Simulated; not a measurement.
**Band-structure calculation, with input and output: CaSe (part 2 of 2)**

Continued. System: CaSe (P6₃/mmc, 4 atoms in the cell). Method: DFT, HSE06, plane waves, PAW, no spin polarisation; cutoff 420 eV, 6×6×4 k-mesh, fixed occupations. The structure was built on a prototype by a generator. The geometry comes from this level: r2SCAN (a point of a series of strains). It belongs to a series of runs on one base structure; here: epitaxial_xy strain +2.5%.

Geometry of the input (Å; fractional positions):
```
5.1307  0.0000  0.0000
-2.5654  4.4433  0.0000
0.0000  0.0000  5.8326
Ca 0.3333  0.6667  -0.0625
Ca 0.6667  0.3333  0.4375
Se 0.3333  0.6667  0.4375
Se 0.6667  0.3333  0.9375
```

## Output, continued
```
  k-point 1: bands = ["-45.3375", "-45.3375", "-45.3375", "-45.3375", "-45.3341", "-45.3340", "-45.3308", "-45.3308", "-45.3307", "-45.3307", "-39.1085", "-39.1027", "-18.6646", "-18.6646", "-18.6599", "-18.6434", "-18.6434", "-18.6102", "-8.3615", "-7.9626", "1.6537", "2.4138", "2.4138", "2.8576", "2.8576", "3.0260", "7.7389", "9.1876", "9.1876", "9.5346", "10.8218"]
  k-point 2: bands = ["-45.3375", "-45.3375", "-45.3375", "-45.3375", "-45.3340", "-45.3340", "-45.3307", "-45.3307", "-45.3307", "-45.3307", "-39.1057", "-39.1057", "-18.6538", "-18.6538", "-18.6538", "-18.6538", "-18.6385", "-18.6385", "-8.1092", "-8.1092", "1.9311", "1.9311", "2.5890", "2.5890", "2.5890", "2.5890", "8.5754", "8.5754", "10.2927", "10.2927", "10.2927"]
  k-point 20: bands = ["-45.3376", "-45.3376", "-45.3375", "-45.3375", "-45.3340", "-45.3340", "-45.3307", "-45.3307", "-45.3307", "-45.3307", "-39.1053", "-39.1053", "-18.7012", "-18.7012", "-18.6617", "-18.6617", "-18.6063", "-18.6063", "-7.9670", "-7.9670", "1.2271", "1.2271", "2.3879", "2.3879", "3.1551", "3.1551", "8.5320", "8.5320", "10.2512", "10.2512", "10.5635"]
```

## File bands.tsv
```
# k_distance	band_0	band_1	band_2	band_3	band_4	band_5	band_6	band_7	band_8	band_9	band_10	band_11	band_12	band_13	band_14	band_15	band_16	band_17	band_18	band_19	band_20	band_21	band_22	band_23	band_24	band_25	band_26	band_27	band_28	band_29	band_30
# fermi_ev = 3.964104
# lock_threshold_ev = 1e-6
# [0, 0, 0] at k_distance = 0.000000
# [0.5, 0, 0] at k_distance = 0.707033
# [0.3333333333, 0.3333333333, 0] at k_distance = 1.115238
# [0, 0, 0.5] at k_distance = 2.093321
# [0.5, 0, 0.5] at k_distance = 2.800354
# [0.3333333333, 0.3333333333, 0.5] at k_distance = 3.208560
# levels_relative_to = fermi_ev
# free_energy_ev = -14584.544866
# largest_residual_norms_ev = 6.763e-5 6.758e-5 3.453e-5 9.860e-5 1.290e-4 8.264e-5 3.291e-5 3.280e-5 3.314e-5 9.584e-5 9.736e-5 9.766e-5 3.219e-4 3.759e-4 2.183e-4 4.275e-4 2.820e-4 2.763e-4 3.582e-4 1.129e-3 8.899e-4 9.913e-4 9.917e-4 9.774e-4 1.199e-3 1.201e-3 7.025e-4 1.217e-3 1.224e-3 8.202e-4 1.649e-3
0.000000	-49.301649	-49.301649	-49.301622	-49.301622	-49.298201	-49.298123	-49.294894	-49.294894	-49.294763	-49.294763	-43.073730	-43.065534	-22.633306	-22.633306	-22.630942	-22.603312	-22.603312	-22.560460	-12.454702	-11.901745	-2.216719	-1.602048	-1.602048	-0.955959	-0.955959	0.000000	3.313696	4.741159	4.741159	5.781448	5.783232
0.707033	-49.301665	-49.301659	-49.301645	-49.301636	-49.298165	-49.298137	-49.294896	-49.294845	-49.294803	-49.294763	-43.070650	-43.067921	-22.646003	-22.641668	-22.627149	-22.606331	-22.603063	-22.582877	-12.160198	-11.975424	-2.267486	-1.725936	-1.610304	-1.404746	-0.979029	-0.446595	4.190499	4.284264	4.786179	5.817193	5.855401
1.115238	-49.301663	-49.301663	-49.301654	-49.301630	-49.298149	-49.298149	-49.294895	-49.294826	-49.294826	-49.294762	-43.069243	-43.069243	-22.647799	-22.635566	-22.635566	-22.604542	-22.594467	-22.594467	-12.054127	-12.054127	-2.177677	-1.653864	-1.653864	-1.302695	-1.302695	-0.485982	3.562918	3.938877	5.888060	6.213569	6.213569
2.093321	-49.301634	-49.301634	-49.301634	-49.301634	-49.298117	-49.298117	-49.294830	-49.294830	-49.294830	-49.294830	-43.069792	-43.069792	-22.617910	-22.617910	-22.617910	-22.617910	-22.602647	-22.602647	-12.073318	-12.073318	-2.033038	-2.033038	-1.375066	-1.375066	-1.375066	-1.375066	4.611316	4.611316	6.328553	6.328553	6.328553
2.800354	-49.301650	-49.301650	-49.301648	-49.301648	-49.298105	-49.298105	-49.294826	-49.294826	-49.294816	-49.294816	-43.069442	-43.069442	-22.663829	-22.663829	-22.622008	-22.622008	-22.573159	-22.573159	-11.946788	-11.946788	-2.778741	-2.778741	-1.266996	-1.266996	-1.014898	-1.014898	4.651020	4.651020	6.044519	6.044519	6.591337
3.208560	-49.301661	-49.301661	-49.301641	-49.301641	-49.298104	-49.298104	-49.294826	-49.294826	-49.294822	-49.294822	-43.069400	-43.069400	-22.665351	-22.665351	-22.625832	-22.625832	-22.570390	-22.570390	-11.931089	-11.931089	-2.737006	-2.737006	-1.576159	-1.576159	-0.808957	-0.808957	4.567903	4.567903	6.287140	6.287140	6.599427
```

## File v_z.tsv
```
# z_ang	v_es[eV]	v_tot[eV]
# format = dft-planar-average/11
# xc	hse06
# density_cutoff_ev	1680
# datasets	Ca=:simpson_from_first_knot:soft:fock:shift=0	Se=:simpson_from_first_knot:soft:fock:shift=0
# lattice	5.130736588	0.000000000	0.000000000
# lattice	-2.565368294	4.443348226	0.000000000
# lattice	0.000000000	0.000000000	5.832589732
# sites	4
# site	20	0.000000000	2.962232150	-0.364536858
# site	20	2.565368294	1.481116075	2.551758008
# site	34	0.000000000	2.962232150	2.551758008
# site	34	2.565368294	1.481116075	5.468052874
0.000000	3.557103e-1	-7.476797e0
0.145815	1.662114e0	-5.652081e0
0.291629	3.213372e0	-3.527377e0
0.437444	4.858785e0	-1.316743e0
0.583259	6.276775e0	5.954337e-1
0.729074	7.190261e0	1.816546e0
0.874888	7.699689e0	2.431337e0
1.020703	7.939858e0	2.819800e0
1.166518	7.939858e0	2.819800e0
1.312333	7.699689e0	2.431337e0
1.458147	7.190261e0	1.816546e0
1.603962	6.276775e0	5.954337e-1
1.749777	4.858785e0	-1.316743e0
1.895592	3.213372e0	-3.527377e0
2.041406	1.662114e0	-5.652081e0
2.187221	3.557103e-1	-7.476797e0
2.333036	-6.036513e-1	-8.835382e0
2.478851	-1.113101e0	-9.559702e0
2.624665	-1.113101e0	-9.559702e0
2.770480	-6.036513e-1	-8.835382e0
2.916295	3.557103e-1	-7.476797e0
3.062110	1.662114e0	-5.652081e0
3.207924	3.213372e0	-3.527377e0
3.353739	4.858785e0	-1.316743e0
3.499554	6.276775e0	5.954337e-1
3.645369	7.190261e0	1.816546e0
3.791183	7.699689e0	2.431337e0
3.936998	7.939858e0	2.819800e0
4.082813	7.939858e0	2.819800e0
4.228628	7.699689e0	2.431337e0
4.374442	7.190261e0	1.816546e0
4.520257	6.276775e0	5.954337e-1
4.666072	4.858785e0	-1.316743e0
4.811887	3.213372e0	-3.527377e0
4.957701	1.662114e0	-5.652081e0
5.103516	3.557103e-1	-7.476797e0
5.249331	-6.036513e-1	-8.835382e0
5.395146	-1.113101e0	-9.559702e0
5.540960	-1.113101e0	-9.559702e0
5.686775	-6.036513e-1	-8.835382e0
```

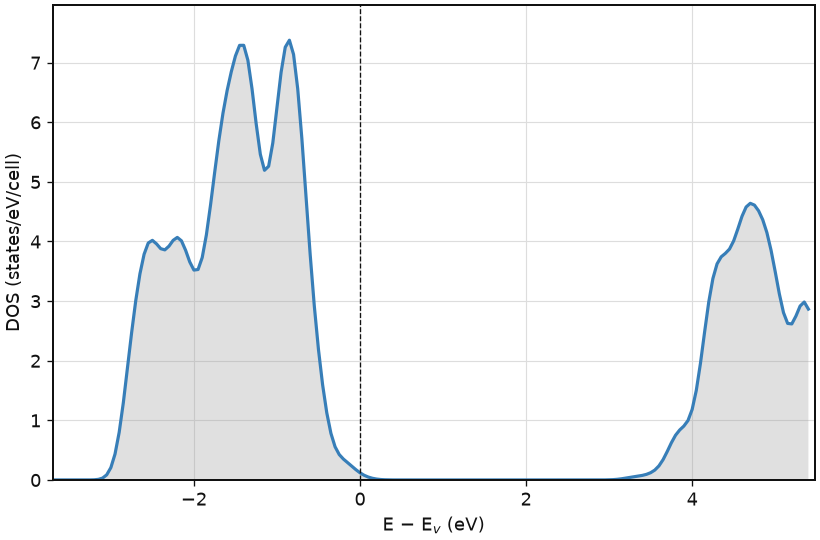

*Density of states (the curve is built from the levels of the k mesh with Gaussians 0.3 eV wide, which also blur the band edges), with energies from the valence-band top.*

There is a gap of 3.31 eV on the k-point mesh. Small ripples come from the finite k-point mesh.

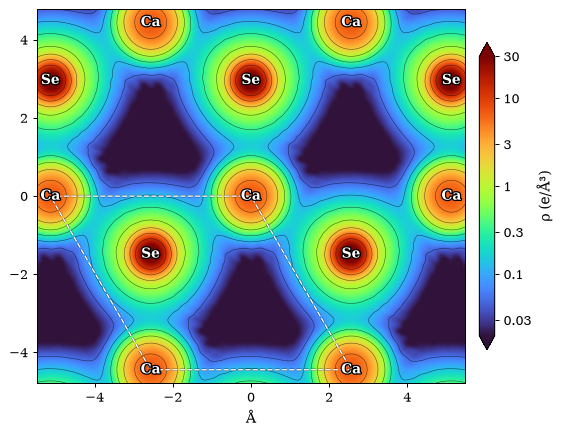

*Valence charge density (pseudo) on the (001) plane of the conventional cell.*

The section cuts through Ca and Se sites. Ca–Se (2.96 Å): ρ is about 0.2 e/Å³ halfway, with its minimum of 0.16 e/Å³ about 1.3 Å from Ca. Away from the nuclei the density in this plane falls to 0.005 e/Å³ at its lowest. The plotted fields are those of the smooth pseudo-waves, so they aren't physical inside the PAW spheres.

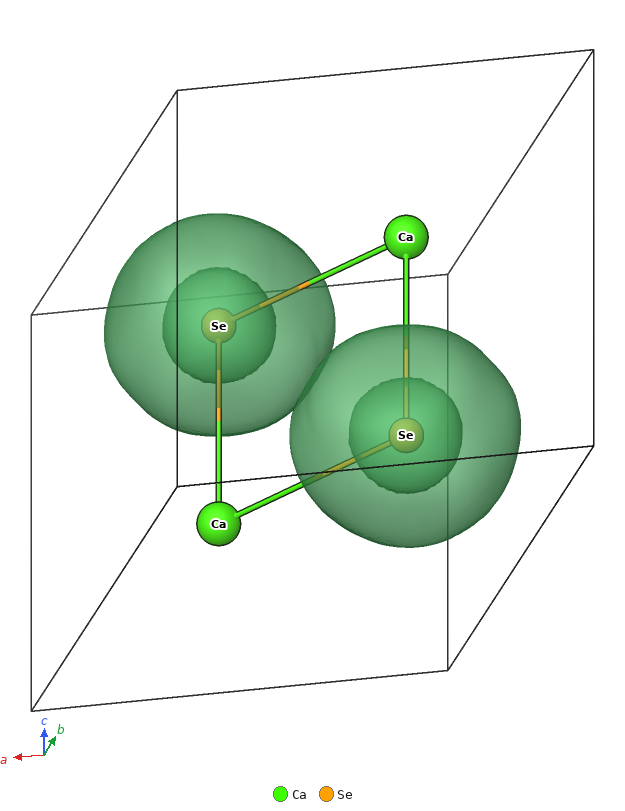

*Isosurface of the ELF at 0.75 (green), seen at an oblique angle. Core shells and regions of very low density are left out. Sticks mark near contacts. The outline is the cell set on symmetry axes.*



## Results in brief

| quantity | value |
| --- | --- |
| outcome | converged |
| space group (tolerance 0.01 Å) | P6₃/mmc (194) |
| electrons treated | 52 |
| free energy | −14584.5449 eV |
| Fermi energy | 3.964 eV |
| gap on the k-point mesh | 3.31 eV |
| pressure | −1.10 GPa |
| largest force (length of the vector) | under 0.001 eV/Å |
| wall time | 12 min (CPU time 17 min) |
| peak memory | 1.8 GiB |

## Remarks

The program warns: the exchange loop's threshold is looser than advised for the stress; the SCF threshold is looser than advised for the printed stress.
